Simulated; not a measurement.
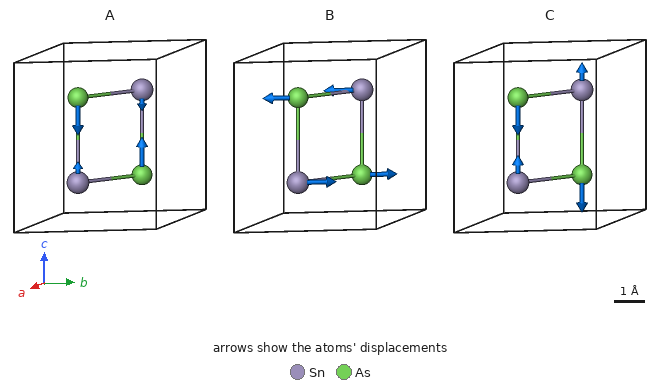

Modes of solid SnAs (a generated structure), space group P6₃/mmc (No. 194), at the zone centre (one member of each degenerate set). The blue arrows give the relative displacements of the atoms. A ball-and-stick model of the cell of the calculation, seen slightly off an axis.

These are results of an electronic-structure code, DFT PBE, scalar-relativistic, plane waves, PAW, not measurements.

The frequencies depend somewhat on the k-mesh and the smearing.

> Which are infrared-active and which Raman-active?

A is B₁g, silent by symmetry (neither infrared- nor Raman-active) (143 cm⁻¹). B is E₂g, Raman-active by symmetry (59 cm⁻¹). C is A₂u, infrared-active by symmetry (93 cm⁻¹). The crystal has a centre of inversion, so no mode is both. In a metal the free carriers screen the infrared response.
